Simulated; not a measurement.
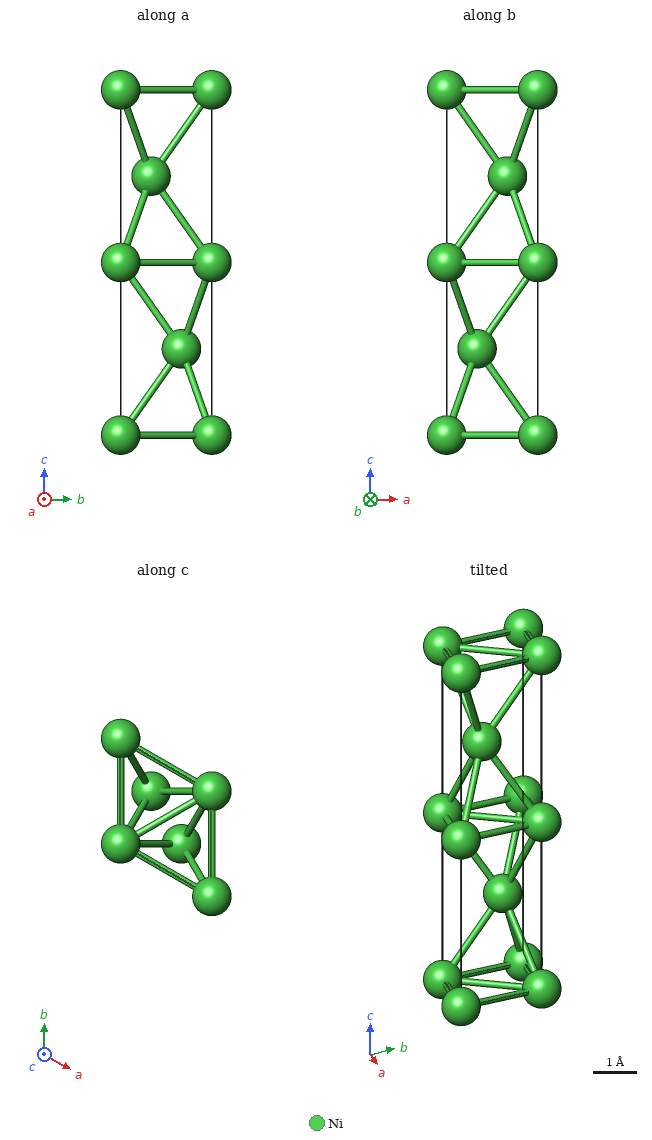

Drawn in the ball-and-stick manner and seen along the a axis, along the b axis, along the c axis and slightly off an axis. Atoms at the boundary of the conventional unit cell (the box) are drawn once for each face, edge or corner they touch.

Lattice parameters: a = 2.456 Å, b = 2.456 Å, c = 8.053 Å, α = 90.00°, β = 90.00°, γ = 120.00°.

Transcribe the picture into a table of Wyckoff sites.

Answer. Space group P6_3/mmc (No. 194).
| atom | site | x | y | z |
| --- | --- | --- | --- | --- |
| Ni | 2a | 0.0000 | 0.0000 | 0.0000 |
| Ni | 2c | 0.3333 | 0.6667 | 0.2500 |

The initial geometry was a structure type filled with this element by a generator (whether the element takes this form wasn't checked). Earlier steps of the study may have refined or changed the cell and positions. The program was used for an electronic-structure calculation on it.

At this level of theory the cell isn't at rest (compressed, at 17 GPa), so its distances can differ from those at equilibrium, the more so the softer the solid.

Time and hardware: the BLYP equation of state behind this (4 atoms in its input) took 5.4 s of wall time on 2 threads of AMD EPYC 7R43 (Zen 3). The command was `dft run input.yaml --threads 2 --pin off --max-ram 5120MiB --backend cpu --events-out ev --progress --plain --runs-dir out`. The host was shared with other jobs. The program was a development build.
